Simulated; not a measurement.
**armchair BAs nanoribbon (N = 9, H edges): bands under strain**

What gap, if any, does the armchair BAs nanoribbon (N = 9, H edges) have, and how does it change under strain?

Calculated with an electronic-structure code; DFT PBE, plane waves, PAW; relaxation of a wire's period, in the first sound run; inputs show where later runs differ.

**1. The starting structure**

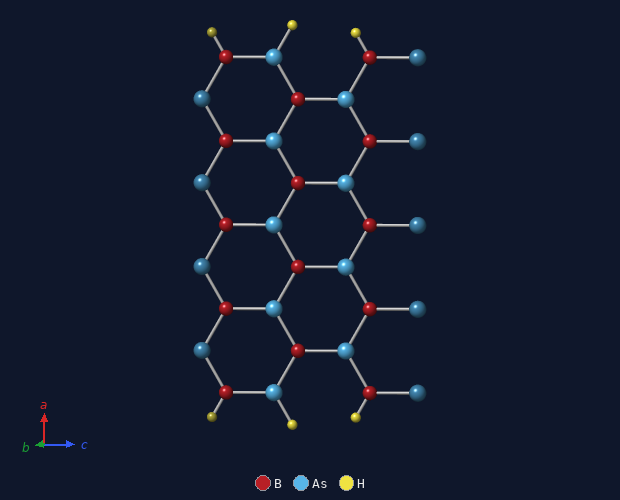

Start, viewed from the side, with the c axis across the page; boron red, arsenic blue, hydrogen yellow. Some periodic images of atoms are drawn too.

The cell holds 22 atoms: 9 B, 9 As and 4 H. Cell: a = 23.177 Å, b = 7.000 Å, c = 5.880 Å, α = 90.0°, β = 90.0°, γ = 90.0°. Vacuum lies along a and b. The structure's axis is c.

**2. Relaxing the period**

Band widths follow the bond lengths, so the wire is relaxed first. The atoms and the third cell vector are free; the box across stays fixed as vacuum. A Fermi-Dirac smearing is set since the result may be a metal. The pressure printed is a third of the stress's trace over the whole box, vacuum included; only the stress along the axis is relaxed.

Input file input.yaml:

```yaml
crystal:
  lattice:
    - [23.177, 0.0, 0.0]
    - [0.0, 7.0, 0.0]
    - [0.0, 0.0, 5.88]
  atoms:
    - { symbol: B, position: [0.207060366, 0.5, 0.0] }
    - { symbol: B, position: [0.353534007, 0.5, 0.0] }
    - { symbol: B, position: [0.500007649, 0.5, 0.0] }
    - { symbol: B, position: [0.64648129, 0.5, 0.0] }
    - { symbol: B, position: [0.792954931, 0.5, 0.0] }
    - { symbol: As, position: [0.207060366, 0.5, 0.333333333] }
    - { symbol: As, position: [0.353534007, 0.5, 0.333333333] }
    - { symbol: As, position: [0.500007649, 0.5, 0.333333333] }
    - { symbol: As, position: [0.64648129, 0.5, 0.333333333] }
    - { symbol: As, position: [0.792954931, 0.5, 0.333333333] }
    - { symbol: H, position: [0.151011779, 0.5, 0.460884354] }
    - { symbol: H, position: [0.849003518, 0.5, 0.460884354] }
    - { symbol: B, position: [0.280297187, 0.5, 0.5] }
    - { symbol: B, position: [0.426770828, 0.5, 0.5] }
    - { symbol: B, position: [0.573244469, 0.5, 0.5] }
    - { symbol: B, position: [0.71971811, 0.5, 0.5] }
    - { symbol: As, position: [0.280297187, 0.5, 0.833333333] }
    - { symbol: As, position: [0.426770828, 0.5, 0.833333333] }
    - { symbol: As, position: [0.573244469, 0.5, 0.833333333] }
    - { symbol: As, position: [0.71971811, 0.5, 0.833333333] }
    - { symbol: H, position: [0.164089783, 0.5, 0.902210884] }
    - { symbol: H, position: [0.835925515, 0.5, 0.902210884] }
kpoints:
  mp_grid: { grid: [1, 1, 14] }
scf:
  occupations: { method: fermi_dirac, width: 0.05 }
hamiltonian:
  xc: pbe
relax:
  cell: { fix: [a, b, alpha, beta, gamma] }
  max_steps: 45
  f_tol: 0.03
```

Launch:

```console
dft run input.yaml --threads 4 --pin off --max-ram 16384MiB --backend cpu --events-out ev --progress --plain --runs-dir out
```

Numbers of over 12 decimals in the logs are rounded to 6 here.

Log:

```text
Engine: dft, aarch64-unknown-linux-gnu
Pseudopotentials: kind: paw
Pseudopotential: B, paw, valence charge 3, recommended cutoff 420 eV (normal), B.paw
Pseudopotential: As, paw, valence charge 15, recommended cutoff 420 eV (normal), As.paw
Pseudopotential: H, paw, valence charge 1, recommended cutoff 420 eV (normal), H.paw
Functional definition: PBE
  parameter kappa = 0.804
  parameter beta = 0.066725
  exchange = pbe_x(kappa = kappa, mu = beta*pi^2/3)
  correlation = pbe_c(beta = beta)
Crystal: 22 atoms, lattice volume = 953.965 Å³
Basis set: ecut = 420 eV, 18677 PW (Γ), exchange–correlation on 320×96×80 points (8 copies of the dense FFT grid, shifted against one another)
Bands: 105, of which v1, the nominal top of the filled ones, is band 83 counted from 1 (82 counted from 0)
Symmetry: 4 space group operations
Space group: Pmm2 (ITA 25), of the structure as read, at distance tolerance 9.8e-5 Å
k-points: 8 of 14 (time reversal used)
Non-local potential: B, projectors of the file, l = 0: 2, l = 1: 2, l = 2: 1
Non-local potential: As, projectors of the file, l = 0: 2, l = 1: 2, l = 2: 3, l = 3: 1
Non-local potential: H, projectors of the file, l = 0: 2, l = 1: 1
PAW form: soft (Blöchl's): semilocal exchange-correlation on the pseudo side does not see the compensation charge
PAW one-centre angular grid: B, 110 points (default); XC on 64 Gauss nodes
PAW one-centre angular grid: As, 590 points (default); XC on 64 Gauss nodes
PAW one-centre angular grid: H, 110 points (default); XC on 64 Gauss nodes
Initial density: superposition of atomic densities (neutral atoms: chi_scale 0, normalization atom), corrected by the library's trained network
Initial wavefunctions: pseudopotential atomic-orbital guess
Functional: x = pbe(κ = 0.804, μ = 0.219515), c = pbe(β = 0.066725)
SCF iter   1: F=—  HF=-45164.374005 eV  |F-HF|=—  |Δ(HF+E_count)|=         —  Δρ=1.76e-3  dr2=6.82e-2  ethr=1.77e-3  ⟨swp⟩=6.0  Hψ=3263  notcnv=0  defer=38
preconditioner: auto → Resta (q_TF=auto, 2.039 Å⁻¹)  ε∞=2.2  [insulator: Δε(μ)=0.941 eV  Ē_g=9.463 eV  σ=0.050 eV  W_gap=1.00  n_scr=124 (ndim 8)  ℏωp=10.5 eV  f_vac=0.586  D(μ)=0.00/eV (n_scr^D=0)  ε∞_Penn≈2.2  vacuum switching on, ρ_ref=6.5e-3 e/Å³]
SCF iter   2: F=—  HF=-45164.399109 eV  |F-HF|=—  |Δ(HF+E_count)|=   2.51e-2  Δρ=8.91e-4  dr2=2.80e-2  ethr=4.11e-5  ⟨swp⟩=3.0  Hψ=1246  notcnv=0  defer=107
SCF iter   3: F=—  HF=-45164.403585 eV  |F-HF|=—  |Δ(HF+E_count)|=   4.48e-3  Δρ=5.45e-4  dr2=1.43e-2  ethr=1.68e-5  ⟨swp⟩=2.2  Hψ=969  notcnv=0  defer=107
SCF iter   4: F=—  HF=-45164.403989 eV  |F-HF|=—  |Δ(HF+E_count)|=   4.04e-4  Δρ=2.00e-4  dr2=8.10e-4  ethr=8.60e-6  ⟨swp⟩=2.0  Hψ=938  notcnv=0  defer=107
SCF iter   5: F=—  HF=-45164.404757 eV  |F-HF|=—  |Δ(HF+E_count)|=   7.67e-4  Δρ=6.42e-5  dr2=6.77e-5  ethr=4.88e-7  ⟨swp⟩=2.2  Hψ=994  notcnv=0  defer=107
SCF iter   6: F=—  HF=-45164.404720 eV  |F-HF|=—  |Δ(HF+E_count)|=   3.67e-5  Δρ=2.90e-5  dr2=1.06e-5  ethr=4.08e-8  ⟨swp⟩=2.0  Hψ=1063  notcnv=0  defer=107
SCF iter   7: F=—  HF=-45164.404784 eV  |F-HF|=—  |Δ(HF+E_count)|=   6.40e-5  Δρ=9.14e-6  dr2=1.07e-6  ethr=6.40e-9  ⟨swp⟩=2.0  Hψ=1038  notcnv=0  defer=107
SCF iter   8: F=—  HF=-45164.404788 eV  |F-HF|=—  |Δ(HF+E_count)|=   4.18e-6  Δρ=3.06e-6  dr2=1.15e-7  ethr=6.42e-10  ⟨swp⟩=2.2  Hψ=1398  notcnv=0  defer=107
SCF iter   9: F=-45164.404788 eV  HF=-45164.404788 eV  |F-HF|=7.06e-10  |Δ(HF+E_count)|=   9.32e-8  Δρ=9.40e-7  dr2=1.03e-8  ethr=6.02e-11  ⟨swp⟩=4.2  Hψ=2476  notcnv=0
SCF 1 converged in 9 iterations: F = -45164.404788 eV  dr2 = 1.03e-8
  greatest PAW one-centre occupation: 0.999 electrons in one spin orbital (limit 2), on the As atom at site 8 (counted from 0), in its partial waves of l = 2
relax step   1: F+E_penalty+E_count = -45164.40478828 eV  Δ(F+E_penalty+E_count) = +0.000e0 eV  max|allowed force component| = 1.081e0 eV/Å  Δτ_max = 0.0000 Å  P = -0.223 GPa  Ω = 953.965 Å³  fix = [a, b, alpha, beta, gamma]  reactions: a -0.464, b +0.415 GPa  (9 SCF iters, dr2 threshold 1.00e-7 eV, accepted)
Crystal: 22 atoms, lattice volume = 955.171 Å³
Basis set: ecut = 420 eV, 18701 PW (Γ), exchange–correlation on 320×96×80 points (8 copies of the dense FFT grid, shifted against one another)
Initial density: handed on by an earlier stage of this run
Initial wavefunctions: those handed on with the density
iter 1 solved again at ethr=7.03e-5 eV; its pass at ethr=3.10e-3 eV (dr2=1.17e-1 eV) is discarded
SCF iter   1: F=—  HF=-45164.581962 eV  |F-HF|=—  |Δ(HF+E_count)|=         —  Δρ=4.73e-3  dr2=1.20e-1  ethr=7.03e-5  ⟨swp⟩=4.6  Hψ=3705  notcnv=0
preconditioner: auto → Resta (q_TF=auto, 2.038 Å⁻¹)  ε∞=2.2  [insulator: Δε(μ)=0.921 eV  Ē_g=9.536 eV  σ=0.050 eV  W_gap=1.00  n_scr=124 (ndim 8)  ℏωp=10.5 eV  f_vac=0.583  D(μ)=0.00/eV (n_scr^D=0)  ε∞_Penn≈2.2  vacuum switching on, ρ_ref=6.6e-3 e/Å³]
SCF iter   2: F=—  HF=-45164.564893 eV  |F-HF|=—  |Δ(HF+E_count)|=   1.71e-2  Δρ=2.37e-3  dr2=2.86e-2  ethr=7.03e-5  ⟨swp⟩=2.1  Hψ=992  notcnv=0
SCF iter   3: F=—  HF=-45164.563327 eV  |F-HF|=—  |Δ(HF+E_count)|=   1.57e-3  Δρ=4.97e-4  dr2=6.27e-3  ethr=1.72e-5  ⟨swp⟩=2.0  Hψ=1290  notcnv=0
SCF iter   4: F=—  HF=-45164.562064 eV  |F-HF|=—  |Δ(HF+E_count)|=   1.26e-3  Δρ=1.19e-4  dr2=2.23e-4  ethr=3.78e-6  ⟨swp⟩=2.0  Hψ=1057  notcnv=0
SCF iter   5: F=—  HF=-45164.562082 eV  |F-HF|=—  |Δ(HF+E_count)|=   1.74e-5  Δρ=7.16e-5  dr2=4.12e-4  ethr=1.35e-7  ⟨swp⟩=2.2  Hψ=1069  notcnv=0
SCF iter   6: F=—  HF=-45164.562031 eV  |F-HF|=—  |Δ(HF+E_count)|=   5.03e-5  Δρ=1.97e-5  dr2=9.87e-6  ethr=1.35e-7  ⟨swp⟩=2.1  Hψ=971  notcnv=0
SCF iter   7: F=-45164.562030 eV  HF=-45164.562030 eV  |F-HF|=3.36e-8  |Δ(HF+E_count)|=   1.17e-6  Δρ=7.53e-6  dr2=6.65e-7  ethr=1.33e-9  ⟨swp⟩=5.0  Hψ=2625  notcnv=0
SCF 2 converged in 7 iterations: F = -45164.562030 eV  dr2 = 6.65e-7
  greatest PAW one-centre occupation: 0.999 electrons in one spin orbital (limit 2), on the As atom at site 5 (counted from 0), in its partial waves of l = 2
relax step   2: F+E_penalty+E_count = -45164.56203010 eV  Δ(F+E_penalty+E_count) = -1.572e-1 eV  max|allowed force component| = 4.869e-1 eV/Å  Δτ_max = 0.1241 Å  P = +0.010 GPa  Ω = 955.171 Å³  energy of the carried Pulay correction = -2.591e-4 eV  fix = [a, b, alpha, beta, gamma]  reactions: a -0.001, b +0.407 GPa  (7 SCF iters, dr2 threshold 2.20e-6 eV, accepted)
Crystal: 22 atoms, lattice volume = 952.700 Å³
Basis set: ecut = 420 eV, 18645 PW (Γ), exchange–correlation on 320×96×80 points (8 copies of the dense FFT grid, shifted against one another)
[...]
SCF iter   3: F=—  HF=-45164.584421 eV  |F-HF|=—  |Δ(HF+E_count)|=   2.88e-4  Δρ=1.66e-4  dr2=4.81e-4  ethr=1.41e-6  ⟨swp⟩=2.0  Hψ=1086  notcnv=0
SCF iter   4: F=—  HF=-45164.584345 eV  |F-HF|=—  |Δ(HF+E_count)|=   7.55e-5  Δρ=6.90e-5  dr2=3.14e-4  ethr=2.90e-7  ⟨swp⟩=2.4  Hψ=1039  notcnv=0
SCF iter   5: F=—  HF=-45164.584303 eV  |F-HF|=—  |Δ(HF+E_count)|=   4.18e-5  Δρ=2.67e-5  dr2=5.43e-6  ethr=1.89e-7  ⟨swp⟩=2.0  Hψ=871  notcnv=0
SCF iter   6: F=-45164.584304 eV  HF=-45164.584304 eV  |F-HF|=6.56e-9  |Δ(HF+E_count)|=   6.91e-7  Δρ=8.54e-6  dr2=6.54e-7  ethr=1.33e-9  ⟨swp⟩=4.9  Hψ=2545  notcnv=0
SCF 3 converged in 6 iterations: F = -45164.584304 eV  dr2 = 6.54e-7
  greatest PAW one-centre occupation: 0.999 electrons in one spin orbital (limit 2), on the As atom at site 9 (counted from 0), in its partial waves of l = 2
relax step   3: F+E_penalty+E_count = -45164.58430411 eV  Δ(F+E_penalty+E_count) = -2.227e-2 eV  max|allowed force component| = 1.058e-1 eV/Å  Δτ_max = 0.0253 Å  P = +0.114 GPa  Ω = 952.700 Å³  energy of the carried Pulay correction = +2.723e-4 eV  fix = [a, b, alpha, beta, gamma]  reactions: a -0.030, b +0.407 GPa  (6 SCF iters, dr2 threshold 2.20e-6 eV, accepted)
[...]
relax step   4: F+E_penalty+E_count = -45164.58515502 eV  Δ(F+E_penalty+E_count) = -8.509e-4 eV  max|allowed force component| = 3.345e-3 eV/Å  Δτ_max = 0.0070 Å  P = +0.138 GPa  Ω = 952.741 Å³  energy of the carried Pulay correction = +2.635e-4 eV  fix = [a, b, alpha, beta, gamma]  reactions: a +0.010, b +0.407 GPa  (5 SCF iters, dr2 threshold 6.99e-7 eV, accepted)
Initial wavefunctions: pseudopotential atomic-orbital guess (no wavefunctions were taken with the density)
iter 1 solved again at ethr=6.85e-8 eV; its pass at ethr=3.10e-3 eV (dr2=1.14e-4 eV) is discarded
SCF iter   1: F=—  HF=-45164.584871 eV  |F-HF|=—  |Δ(HF+E_count)|=         —  Δρ=6.05e-6  dr2=5.23e-7  ethr=6.85e-8  ⟨swp⟩=3.9  Hψ=5661  notcnv=0
preconditioner: auto → Resta (q_TF=auto, 2.039 Å⁻¹)  ε∞=2.2  [insulator: Δε(μ)=0.935 eV  Ē_g=9.547 eV  σ=0.050 eV  W_gap=1.00  n_scr=124 (ndim 8)  ℏωp=10.5 eV  f_vac=0.582  D(μ)=0.00/eV (n_scr^D=0)  ε∞_Penn≈2.2  vacuum switching on, ρ_ref=6.6e-3 e/Å³]
SCF iter   2: F=—  HF=-45164.584828 eV  |F-HF|=—  |Δ(HF+E_count)|=   4.39e-5  Δρ=3.95e-6  dr2=3.83e-7  ethr=3.15e-10  ⟨swp⟩=2.8  Hψ=1576  notcnv=0
SCF iter   3: F=—  HF=-45164.584828 eV  |F-HF|=—  |Δ(HF+E_count)|=   1.02e-8  Δρ=2.35e-6  dr2=1.03e-7  ethr=2.31e-10  ⟨swp⟩=2.0  Hψ=920  notcnv=0
SCF iter   4: F=—  HF=-45164.584828 eV  |F-HF|=—  |Δ(HF+E_count)|=   1.01e-8  Δρ=1.12e-6  dr2=1.85e-8  ethr=6.23e-11  ⟨swp⟩=2.0  Hψ=848  notcnv=0
SCF iter   5: F=—  HF=-45164.584828 eV  |F-HF|=—  |Δ(HF+E_count)|=   3.10e-9  Δρ=2.81e-7  dr2=1.06e-9  ethr=1.12e-11  ⟨swp⟩=2.0  Hψ=1065  notcnv=0
SCF iter   6: F=-45164.584828 eV  HF=-45164.584828 eV  |F-HF|=7.28e-12  |Δ(HF+E_count)|=  4.66e-10  Δρ=6.81e-8  dr2=4.79e-11  ethr=1.00e-12  ⟨swp⟩=3.1  Hψ=2821  notcnv=0
SCF 5 converged in 6 iterations: F = -45164.584828 eV  dr2 = 4.79e-11
relax step   5: F+E_penalty+E_count = -45164.58482753 eV  Δ(F+E_penalty+E_count) = +3.275e-4 eV  max|allowed force component| = 3.291e-3 eV/Å  Δτ_max = 0.0000 Å  P = +0.138 GPa  Ω = 952.741 Å³  fix = [a, b, alpha, beta, gamma]  reactions: a +0.009, b +0.406 GPa  stress off target by 1.62e-3 GPa on what of the cell is left free  SCF on the basis re-selected at this cell (its energy is not comparable with the rows above)  (6 SCF iters)
basis re-selected at this cell: Δ(F+E_penalty+E_count) = +3.275e-4 eV, ΔP = -0.001 GPa vs the last step (what re-selecting the basis moved, of the pressure what is left beyond the Pulay correction that the steps carried, after the strain that the cell walked since its last selection, with what the two solves' SCF thresholds leave and, on support functions, any second-order correction that the steps lacked; it is no m [...]
SCF converged after 6 iterations
Free energy (F): -45164.584828 eV
Harris-Foulkes:  -45164.584828 eV  (|F-HF|=7.28e-12)
Internal energy: -45164.584812 eV  (E = F + TS)
E sigma→0 (E₀):  -45164.584820 eV
Entropy (-TS):   -0.000015 eV (-0.001 meV/atom)
Fermi energy:    -0.186012 eV
--- Per-component energies (eV) ---
  E_band       = -3746.319557
  E_kinetic    = 1397.330198
  E_local      = -57944.924360  (includes V_loc(G=0)·N_el)
  E_nonlocal   = -5911.365267
  E_hartree    = 28876.291505
  E_xc         = -1022.052988
  E_vxc        = -1081.648431  (∫ρ·V_xc dr)
  E_paw        = -17238.785110  (= ΣΔE_a)
  E_vpaw       = 2041.710049  (= ΣTr[D̂ρ^β])
  E_aug_tail   = -0.004917  (compensation charges beyond the density's cutoff)
  E_ewald      = 6678.926126
  E_smearing   = -0.000015  (= −TS)
  E_closure    = 0.000000  (closes the sum)
  Σ components = -45164.584828   (vs F -45164.584828, Δ=0.00e0)
--- Forces (eV/Å), atoms counted from 1 ---
  atom   1  B      0.00056128    -0.00000000    -0.00043508
  atom   2  B     -0.00229152    -0.00000000    -0.00177729
  atom   3  B      0.00000000    -0.00000000    -0.00294101
  atom   4  B      0.00229152    -0.00000000    -0.00177729
  atom   5  B     -0.00056128    -0.00000000    -0.00043508
  atom   6  As    -0.00324534     0.00000000     0.00329055
  atom   7  As    -0.00102198     0.00000000     0.00169055
  atom   8  As     0.00000000    -0.00000000    -0.00057484
  atom   9  As     0.00102198     0.00000000     0.00169055
  atom  10  As     0.00324534     0.00000000     0.00329055
  atom  11  H      0.00256137    -0.00000000    -0.00234959
  atom  12  H     -0.00256137    -0.00000000    -0.00234959
  atom  13  B     -0.00025644     0.00000000     0.00041143
  atom  14  B      0.00101495    -0.00000000    -0.00088287
  atom  15  B     -0.00101495    -0.00000000    -0.00088287
  atom  16  B      0.00025644     0.00000000     0.00041143
  atom  17  As     0.00018513     0.00000000     0.00175677
  atom  18  As     0.00124469     0.00000000     0.00202832
  atom  19  As    -0.00124469     0.00000000     0.00202832
  atom  20  As    -0.00018513     0.00000000     0.00175677
  atom  21  H     -0.00245202    -0.00000000    -0.00197686
  atom  22  H      0.00245202    -0.00000000    -0.00197686
  max |Σ_I F_I| component: 4.00e-6 eV/Å
--- Stress (GPa, compression-positive) ---
        0.008650       0.000000      -0.000000
        0.000000       0.406142      -0.000000
       -0.000000      -0.000000      -0.001621
  P = ⅓ Tr σ = 0.1377 GPa (1.377 kbar)
--- Relaxed structure (4 steps of the walk, 4 accepted, 1 SCFs on fresh bases) ---
  F+E_penalty+E_count = -45164.58482753 eV   max|allowed force component| = 3.291e-3 eV/Å   (the final SCF, on the basis selected at the relaxed cell)
  cell:  # Å, volume = 952.7410 Å³
    - [23.177, 0, 0]
    - [0, 7.0, 0]
    - [0, 0, 5.872454]
  atoms:
    - { symbol: B, position: [0.207682, 0.5, -0.000783329] }
    - { symbol: B, position: [0.353897, 0.5, 0.00175023] }
    - { symbol: B, position: [0.500000, 0.5, 0.0021197] }
    - { symbol: B, position: [0.646103, 0.5, 0.00175023] }
    - { symbol: B, position: [0.792318, 0.5, -0.000783329] }
    - { symbol: As, position: [0.211361, 0.5, 0.323988] }
    - { symbol: As, position: [0.354207, 0.5, 0.334966] }
    - { symbol: As, position: [0.500000, 0.5, 0.335753] }
    - { symbol: As, position: [0.645793, 0.5, 0.334966] }
    - { symbol: As, position: [0.788639, 0.5, 0.323988] }
    - { symbol: H, position: [0.155574, 0.5, 0.454294] }
    - { symbol: H, position: [0.844426, 0.5, 0.454294] }
    - { symbol: B, position: [0.281540, 0.5, 0.503007] }
    - { symbol: B, position: [0.427188, 0.5, 0.502760] }
    - { symbol: B, position: [0.572812, 0.5, 0.502760] }
    - { symbol: B, position: [0.718460, 0.5, 0.503007] }
    - { symbol: As, position: [0.280874, 0.5, 0.836927] }
    - { symbol: As, position: [0.427107, 0.5, 0.835383] }
    - { symbol: As, position: [0.572893, 0.5, 0.835383] }
    - { symbol: As, position: [0.719126, 0.5, 0.836927] }
    - { symbol: H, position: [0.162498, 0.5, 0.901868] }
    - { symbol: H, position: [0.837502, 0.5, 0.901868] }
```

The job ended after 94 s (4 threads of Arm Neoverse V1, shared host; peak memory 2.2 GiB; 5.9 min of CPU time).

Relaxation path:

```csv
step,energy less that of the first step (eV),largest force component (eV/Å),pressure (GPa),volume (Å³)
1,0.0000,1.0810,-0.22,953.97
2,-0.1572,0.4869,0.01,955.17
3,-0.1795,0.1058,0.11,952.70
4,-0.1804,0.0033,0.14,952.74
5*,-0.1800,0.0033,0.14,952.74
```

Relaxation steps marked * repeat the geometry before them on a plane-wave basis chosen anew for their cell, so energy and pressure can jump there.

The run keeps the 4 symmetry operations that it works with, so distortions that break them were not tested.

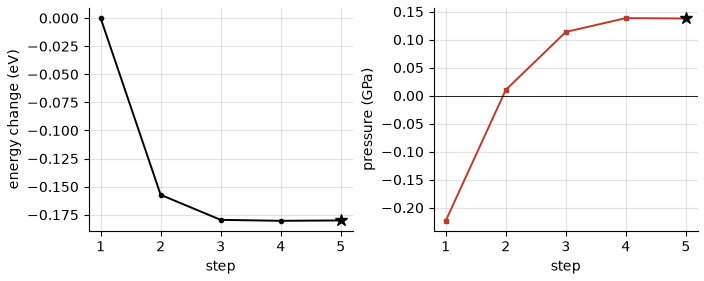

Energy and pressure along the relaxation. Stars mark steps on a basis chosen anew.

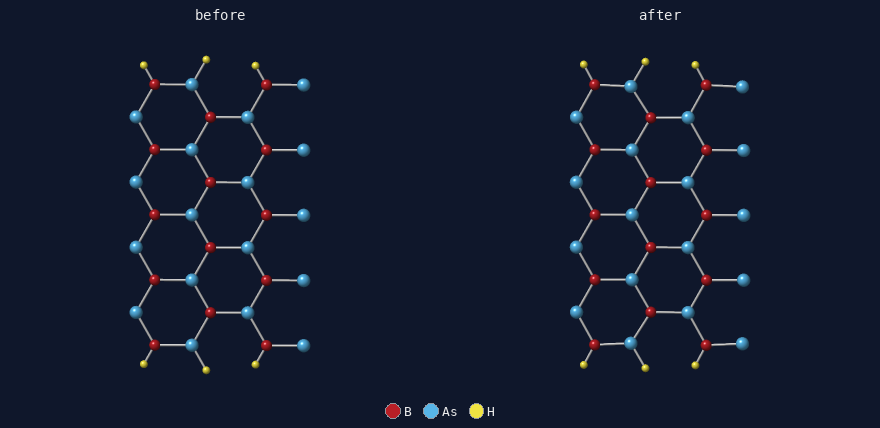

Before and after, at one scale.

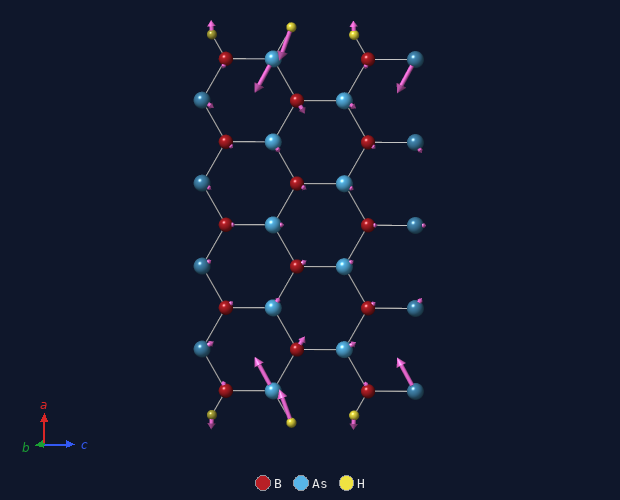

Displacements in the relaxation, exaggerated, measured against the changing cell; the longest in the cell stands for 0.11 Å. Some periodic images of atoms are drawn too.

```csv
cell as run,before,after,change
c (Å),5.880,5.872,-0.1 %
```

The atoms that moved most (Å, along periodic axes as changes of fractional coordinates times the final cell, across vacuum about the mean position):

```csv
atom,dx,dy,dz,length
As6,0.100,0.000,-0.055,0.114
As10,-0.100,0.000,-0.055,0.114
H11,0.106,0.000,-0.039,0.113
H12,-0.106,0.000,-0.039,0.113
H21,-0.037,0.000,-0.002,0.037
H22,0.037,0.000,-0.002,0.037
B13,0.029,0.000,0.018,0.034
B16,-0.029,0.000,0.018,0.034
```

This step gave:

```yaml
cell_length_along_the_wire: 5.872 Å
```

The cell's length comes to 5.872 Å with spin left out.

(Continued in part 2 of 3.)

[Logs are printed without paths, hosts, clocks, repeated set-up lines and the standing remarks that a program may print on its own settings, such as how far it seeks lower states.]

[Hosts, paths, dates, database ids (printed as entryN), source tags and the programs' standing remarks are cut or masked in the printed files.]
